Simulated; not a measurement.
**AlGa2N3: band-structure calculation**

- system: AlGa2N3 (6 atoms in the cell)
- method: DFT, PBE with spin-orbit coupling, plane waves, PAW

The structure was built on a prototype by a generator; it need not be a known phase. The geometry comes from this level: r2SCAN. Figures and captions count atoms from 1; the log counts them from 0 in places.

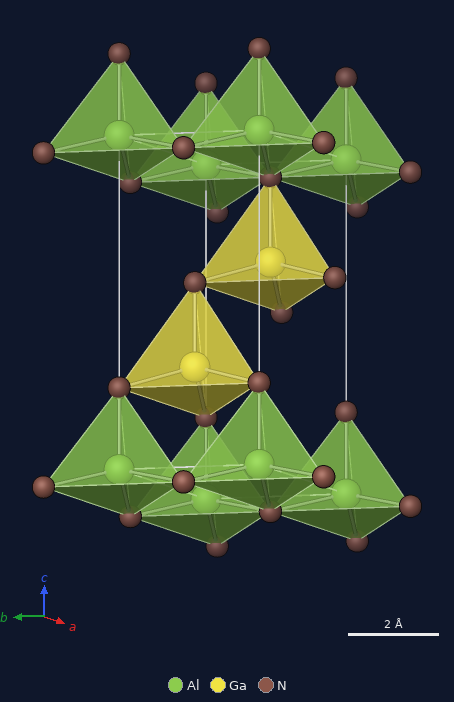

The structure (polyhedral view of the cell of the calculation, seen at an oblique angle; polyhedra are completed across the faces of the cell). An atom can appear more than once, as a periodic image.

## Key numbers

| quantity | value |
| --- | --- |
| outcome | converged |
| space group (tolerance 0.01 Å) | P3m1 (156) |
| electrons treated | 44 |
| free energy | −9260.1204 eV |
| Fermi energy | 9.009 eV |
| gap on the k-point mesh | 2.34 eV |
| net moment of the cell | 0.00 μB |
| integrated absolute moment | 0.00 μB |
| pressure | 5.69 GPa |
| largest force (length of the vector) | 0.081 eV/Å |
| hardware | 4 threads of Intel Xeon @ 2.50GHz (Skylake/Cascade Lake), 189 GiB of memory available, shared host |
| wall time | 41 s (CPU time 2.6 min) |
| peak memory | 0.93 GiB |

The cell is under a pressure of 5.7 GPa at this level, so it is not at its volume of zero pressure.

## Input file
```yaml
crystal:
  lattice:
    - [3.1504248051, 0.0, 0.0]
    - [-1.5752124025, 2.7283479139, 0.0]
    - [0.0, 0.0, 7.7184207117]
  atoms:
    - { symbol: Al, position: [0.0, 0.0, -0.0002595816] }
    - { symbol: Ga, position: [0.6666666667, 0.3333333333, 0.6691845296] }
    - { symbol: Ga, position: [0.3333333333, 0.6666666667, 0.3310427079] }
    - { symbol: "N", position: [0.6666666667, 0.3333333333, 0.923095045] }
    - { symbol: "N", position: [0.3333333333, 0.6666666667, 0.5830147739] }
    - { symbol: "N", position: [0.0, 0.0, 0.2439225251] }
kpoints:
  mp_grid: { grid: [12, 12, 4] }
  band_path:
    path:
      - [0.0, 0.0, 0.0]
      - [0.5, 0.0, 0.0]
      - [0.3333333333, 0.3333333333, 0.0]
      - [0.0, 0.0, 0.5]
      - [0.5, 0.0, 0.5]
      - [0.3333333333, 0.3333333333, 0.5]
    npoints: 1
hamiltonian:
  xc: pbe
scf:
  occupations: { method: fixed }
  n_extra_bands: 10
magnetization:
  noncollinear: true
  spin_orbit: true
output:
  forces: true
  stress: true
  eigenvalues: true
```

Launch command:
```bash
dft run input.yaml --threads 4 --pin off --max-ram 6451MiB --backend cpu --events-out ev --progress --plain --runs-dir out
```

## Log
```
scf.n_extra_bands = 10 over 44 filled bands (N_el = 44.0): the run solves 54 bands
Engine: dft, x86_64-unknown-linux-gnu
Pseudopotentials: kind: paw_fr
Pseudopotential: Al, paw_fr, valence charge 3, recommended cutoff 420 eV (normal), Al.paw#standard-fr
Pseudopotential: Ga, paw_fr, valence charge 13, recommended cutoff 420 eV (normal), Ga.paw#standard-fr
Pseudopotential: N, paw_fr, valence charge 5, recommended cutoff 420 eV (normal), N.paw#standard-fr
Functional definition: PBE
  parameter kappa = 0.804
  parameter beta = 0.06672455060314922
  exchange = pbe_x(kappa = kappa, mu = beta*pi^2/3)
  correlation = pbe_c(beta = beta)
non-collinear run that drives no moment, with spin-orbit: no starting moment large enough to seed its density (crystal.atoms[].spin), no starting occupations that ask for one, no magnetisation constraint and no magnetic field, so the semilocal B_xc is pinned to zero
Crystal: 6 atoms, lattice volume = 66.343 Å³
Basis set: ecut = 420 eV, 1261 PW (Γ), exchange–correlation on 48×48×108 points (8 copies of the dense FFT grid, shifted against one another)
Bands: 54, of which v1, the nominal top of the filled ones, is band 44 counted from 1 (43 counted from 0)
Symmetry: 6 space group operations + 6 with time reversal
Magnetic group: BNS 156.50 (UNI 1280), of the structure as read, at distance tolerance 4.0e-5 Å
k-points: 69 of 576 (time reversal used)
Projection manifold: j_resolved (fully-relativistic pseudo-atomic orbitals)
Non-local potential: Al, projectors of the file, l = 0: 2, l = 1: 4, l = 2: 2
Non-local potential: Ga, projectors of the file, l = 0: 2, l = 1: 4, l = 2: 6, l = 3: 2
Non-local potential: N, projectors of the file, l = 0: 2, l = 1: 4, l = 2: 2
PAW form: soft (Blöchl's): semilocal exchange-correlation on the pseudo side does not see the compensation charge
PAW one-centre angular grid: Al, 110 points (default); XC on 64 Gauss nodes
PAW one-centre angular grid: Ga, 590 points (default); XC on 64 Gauss nodes
PAW one-centre angular grid: N, 110 points (default); XC on 64 Gauss nodes
Initial density: superposition of atomic densities (chi_scale 0.1, normalization cell, long waves kept (reshape's long-wave potential 0.46 eV rms))
Initial wavefunctions: pseudopotential atomic-orbital guess
Functional: x = pbe(κ = 0.804, μ = 0.2195149727645171), c = pbe(β = 0.06672455060314922)
SCF iter   1: F=—  HF=-9262.778496 eV  |F-HF|=—  |Δ(HF+E_count)|=         —  Δρ=1.16e-1  dr2=9.24e0  dr2_m=0.00e0 (ungated)  ethr=3.10e-3  |M|=0.00e0 ∫|m|=0.00e0 μB  |m|>n=0.0e0 m-floor=0.0e0 τ_xc=0.0e0  β_m=0.30  ⟨swp⟩=4.8  Hψ=14816  notcnv=0  defer=388
preconditioner: auto → Resta (q_TF=auto, 2.548 Å⁻¹)  ε∞=4.5  [insulator: Δε(μ)=3.281 eV  Ē_g=16.275 eV  n_scr=24 (ndim 8)  ℏωp=30.2 eV  f_vac=0.000  ε∞_Penn≈4.5]
spin=Noncollinear: Resta preconditioning applied to the charge; magnetization (m_x, m_y, m_z) channels mix plain (no charge-response kernel on spin).
SCF iter   2: F=—  HF=-9260.836380 eV  |F-HF|=—  |Δ(HF+E_count)|=    1.94e0  Δρ=6.42e-2  dr2=2.66e0  dr2_m=0.00e0 (ungated)  ethr=3.10e-3  |M|=0.00e0 ∫|m|=0.00e0 μB  |m|>n=0.0e0 m-floor=0.0e0 τ_xc=0.0e0  β_m=0.46  ⟨swp⟩=2.6  Hψ=6330  notcnv=0  defer=366
SCF iter   3: F=—  HF=-9260.149003 eV  |F-HF|=—  |Δ(HF+E_count)|=   6.87e-1  Δρ=2.35e-2  dr2=2.39e-1  dr2_m=0.00e0 (ungated)  ethr=3.10e-3  |M|=0.00e0 ∫|m|=0.00e0 μB  |m|>n=0.0e0 m-floor=0.0e0 τ_xc=0.0e0  β_m=0.70  ⟨swp⟩=2.9  Hψ=6086  notcnv=0  defer=366
SCF iter   4: F=—  HF=-9260.117920 eV  |F-HF|=—  |Δ(HF+E_count)|=   3.11e-2  Δρ=3.13e-3  dr2=5.84e-3  dr2_m=0.00e0 (ungated)  ethr=5.42e-4  |M|=0.00e0 ∫|m|=0.00e0 μB  |m|>n=0.0e0 m-floor=0.0e0 τ_xc=0.0e0  β_m=0.80  ⟨swp⟩=3.0  Hψ=7508  notcnv=0  defer=410
SCF iter   5: F=—  HF=-9260.120833 eV  |F-HF|=—  |Δ(HF+E_count)|=   2.91e-3  Δρ=2.26e-3  dr2=1.69e-3  dr2_m=0.00e0 (ungated)  ethr=1.33e-5  |M|=0.00e0 ∫|m|=0.00e0 μB  |m|>n=0.0e0 m-floor=0.0e0 τ_xc=0.0e0  β_m=0.73  ⟨swp⟩=2.9  Hψ=6918  notcnv=0  defer=414
SCF iter   6: F=—  HF=-9260.120385 eV  |F-HF|=—  |Δ(HF+E_count)|=   4.48e-4  Δρ=4.01e-4  dr2=7.54e-5  dr2_m=0.00e0 (ungated)  ethr=3.84e-6  |M|=0.00e0 ∫|m|=0.00e0 μB  |m|>n=0.0e0 m-floor=0.0e0 τ_xc=0.0e0  β_m=0.74  ⟨swp⟩=2.0  Hψ=6732  notcnv=0  defer=414
SCF iter   7: F=—  HF=-9260.120409 eV  |F-HF|=—  |Δ(HF+E_count)|=   2.46e-5  Δρ=1.69e-4  dr2=1.74e-5  dr2_m=0.00e0 (ungated)  ethr=1.71e-7  |M|=0.00e0 ∫|m|=0.00e0 μB  |m|>n=0.0e0 m-floor=0.0e0 τ_xc=0.0e0  β_m=0.75  ⟨swp⟩=2.0  Hψ=6574  notcnv=0  defer=407
SCF iter   8: F=—  HF=-9260.120416 eV  |F-HF|=—  |Δ(HF+E_count)|=   6.86e-6  Δρ=8.11e-5  dr2=3.64e-6  dr2_m=0.00e0 (ungated)  ethr=3.96e-8  |M|=0.00e0 ∫|m|=0.00e0 μB  |m|>n=0.0e0 m-floor=0.0e0 τ_xc=0.0e0  β_m=0.81  ⟨swp⟩=2.0  Hψ=5309  notcnv=0  defer=409
SCF iter   9: F=—  HF=-9260.120418 eV  |F-HF|=—  |Δ(HF+E_count)|=   1.52e-6  Δρ=2.65e-5  dr2=4.16e-7  dr2_m=0.00e0 (ungated)  ethr=8.26e-9  |M|=0.00e0 ∫|m|=0.00e0 μB  |m|>n=0.0e0 m-floor=0.0e0 τ_xc=0.0e0  β_m=0.86  ⟨swp⟩=2.0  Hψ=4612  notcnv=0  defer=412
SCF iter  10: F=-9260.120418 eV  HF=-9260.120418 eV  |F-HF|=1.85e-8  |Δ(HF+E_count)|=   2.29e-7  Δρ=7.68e-6  dr2=3.98e-8  dr2_m=0.00e0 (ungated)  ethr=2.27e-10  |M|=0.00e0 ∫|m|=0.00e0 μB  |m|>n=0.0e0 m-floor=0.0e0 τ_xc=0.0e0  ⟨swp⟩=13.0  Hψ=17721  notcnv=0
SCF 1 converged in 10 iterations: F = -9260.120418 eV  dr2 = 3.98e-8
  greatest PAW one-centre occupation: 0.995 electrons in one spin orbital (limit 2), on the Ga atom at site 1 (counted from 0), in its partial waves of l = 2
```

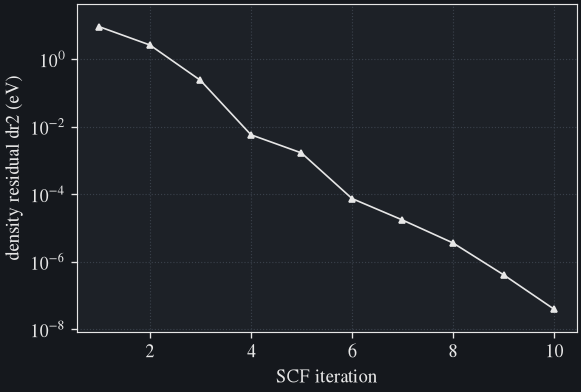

Convergence of the self-consistent field: density residual dr2 against the SCF iteration. The residual falls at every step.

```
NSCF: frozen V_eff on 6 k-points
SCF converged after 10 iterations
Magnetization: |M| = 0.0000 μB,  M = (+0.0000, +0.0000, +0.0000) μB
Absolute magnetization: 0.0000 μB (∫|m|)
  site 0: m = (+0.0000, +0.0000, +0.0000) μB, |m| = 0.0000 μB  (R = 0.78 Å)
  site 1: m = (+0.0000, +0.0000, +0.0000) μB, |m| = 0.0000 μB  (R = 0.80 Å)
  site 2: m = (+0.0000, +0.0000, +0.0000) μB, |m| = 0.0000 μB  (R = 0.80 Å)
  site 3: m = (+0.0000, +0.0000, +0.0000) μB, |m| = 0.0000 μB  (R = 0.79 Å)
  site 4: m = (+0.0000, +0.0000, +0.0000) μB, |m| = 0.0000 μB  (R = 0.80 Å)
  site 5: m = (+0.0000, +0.0000, +0.0000) μB, |m| = 0.0000 μB  (R = 0.78 Å)
Free energy (F): -9260.120418 eV
Harris-Foulkes:  -9260.120418 eV  (|F-HF|=1.85e-8)
Internal energy: -9260.120418 eV  (E = F + TS)
E sigma→0 (E₀):  -9260.120418 eV
Fermi energy:    9.008673 eV
--- Per-component energies (eV) ---
  E_band       = -3.997003
  E_kinetic    = 654.151734
  E_local      = -4883.665387  (includes V_loc(G=0)·N_el)
  E_nonlocal   = 1004.309143
  E_hartree    = 2247.696134
  E_xc         = -359.697942
  E_vxc        = -376.592778  (∫ρ·V_xc dr)
  E_paw        = -4835.993604  (= ΣΔE_a)
  E_vpaw       = -897.592675  (= ΣTr[D̂ρ^β])
  E_aug_tail   = 0.000155  (compensation charges beyond the density's cutoff)
  E_ewald      = -3086.920650
  E_smearing   = -0.000000  (= −TS)
  E_closure    = -0.000000  (closes the sum)
  Σ components = -9260.120418   (vs F -9260.120418, Δ=0.00e0)
--- Forces (eV/Å), atoms counted from 1 ---
  atom   1  Al     0.00000000     0.00000000    -0.01757154
  atom   2  Ga    -0.00000000     0.00000000     0.03523051
  atom   3  Ga    -0.00000000     0.00000000    -0.01532241
  atom   4  N      0.00000000    -0.00000000     0.08131763
  atom   5  N      0.00000000    -0.00000000    -0.01506847
  atom   6  N      0.00000000    -0.00000000    -0.06852164
  max |Σ_I F_I| component: 6.41e-5 eV/Å
--- Stress (GPa, compression-positive) ---
        5.705928       0.000000       0.000000
        0.000000       5.705928       0.000000
        0.000000       0.000000       5.661500
  P = ⅓ Tr σ = 5.6911 GPa (56.911 kbar)
--- Band table (eV; the first three rows and the last of 69) ---
  k-point 0: bands = ["-6.8202", "-6.8202", "-6.1183", "-6.1183", "-5.5980", "-5.5980", "-4.5555", "-4.5555", "-4.4903", "-4.4903", "-4.3626", "-4.3626", "-4.2030", "-4.2030", "-4.0951", "-4.0951", "-4.0447", "-4.0447", "-3.9398", "-3.9398", "-3.8621", "-3.8621", "-3.8611", "-3.8611", "-3.4871", "-3.4871", "3.4094", "3.4094", "4.0994", "4.0994", "7.9009", "7.9009", "7.9193", "7.9193", "8.4395", "8.4395", "8.4592", "8.4592", "8.8685", "8.8685", "8.9989", "8.9989", "9.0087", "9.0087", "11.3457", "11.3457", "13.8820", "13.8820", "14.6200", "14.6200", "17.8183", "17.8183", "18.2196", "18.2196"]
  k-point 1: bands = ["-6.7455", "-6.7455", "-6.2334", "-6.2334", "-5.5913", "-5.5913", "-4.5556", "-4.5556", "-4.4904", "-4.4904", "-4.4079", "-4.4079", "-4.1941", "-4.1941", "-4.1159", "-4.1159", "-4.0515", "-4.0515", "-3.9397", "-3.9397", "-3.9141", "-3.9141", "-3.8623", "-3.8622", "-3.2625", "-3.2625", "2.6082", "2.6082", "5.2082", "5.2082", "7.8836", "7.8836", "7.9021", "7.9030", "8.1662", "8.1662", "8.4924", "8.4924", "8.5098", "8.5124", "8.9593", "8.9593", "8.9692", "8.9709", "11.9130", "11.9130", "13.6120", "13.6120", "14.6170", "14.6170", "17.8376", "17.8376", "18.3766", "18.3766"]
  k-point 2: bands = ["-6.6115", "-6.6115", "-6.4055", "-6.4055", "-5.5862", "-5.5862", "-4.5556", "-4.5556", "-4.4904", "-4.4904", "-4.4464", "-4.4464", "-4.1855", "-4.1855", "-4.1348", "-4.1348", "-4.0545", "-4.0545", "-3.9396", "-3.9396", "-3.9326", "-3.9326", "-3.8624", "-3.8624", "-3.0798", "-3.0798", "2.1830", "2.1830", "6.3863", "6.3863", "7.1032", "7.1032", "7.8682", "7.8682", "7.8875", "7.8875", "8.5526", "8.5526", "8.5704", "8.5704", "8.9113", "8.9113", "8.9228", "8.9228", "12.6921", "12.6921", "13.0411", "13.0411", "14.6133", "14.6133", "17.8512", "17.8512", "18.6599", "18.6599"]
  k-point 68: bands = ["-5.9185", "-5.8606", "-5.6799", "-5.6012", "-4.9274", "-4.9126", "-4.4314", "-4.3791", "-4.3791", "-4.3225", "-4.2868", "-4.1322", "-4.0738", "-4.0589", "-4.0477", "-3.9725", "-3.9423", "-3.9146", "-3.8840", "-3.8610", "-3.3281", "-3.3274", "-2.4059", "-2.3371", "-2.2677", "-2.2074", "2.9965", "3.0094", "3.0592", "3.0624", "3.7893", "3.8113", "5.2891", "5.2902", "5.3095", "5.3502", "5.6322", "5.6641", "6.6244", "6.6352", "6.7269", "6.7304", "6.7699", "6.7751", "15.1824", "15.1985", "15.2546", "15.2547", "15.6441", "15.6637", "16.7218", "16.7300", "16.7772", "16.7847"]
```

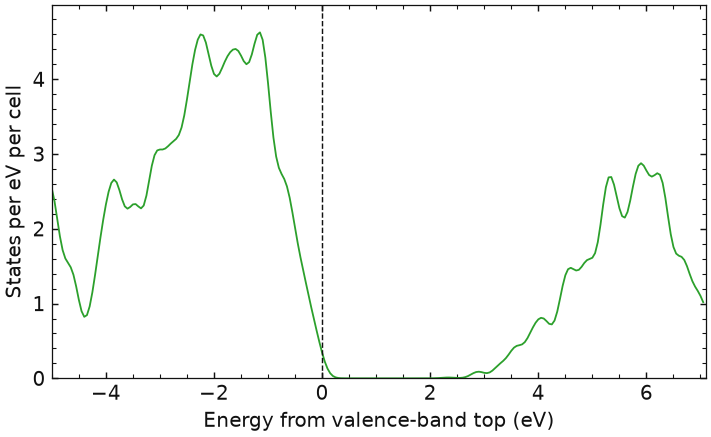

Density of states (the curve is built from the levels of the k mesh with Gaussians 0.3 eV wide, which also blur the band edges), with energies from the valence-band top. There is a gap of 2.34 eV on the k-point mesh. Small ripples come from the finite k-point mesh.

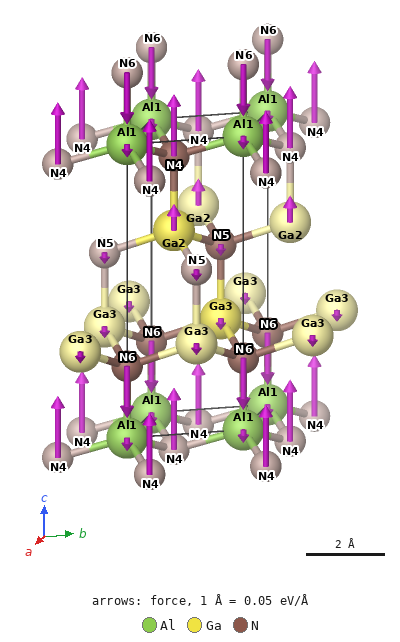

Forces on the atoms as pink arrows (ball-and-stick view of the cell of the calculation, seen slightly off an axis; neighbours outside the cell are drawn fainter; atoms are numbered from 1 in the order of the input). The largest act on N4 (0.08 eV/Å); N6 (0.07 eV/Å); Ga2 (0.04 eV/Å). The geometry is not a stationary point of this energy.
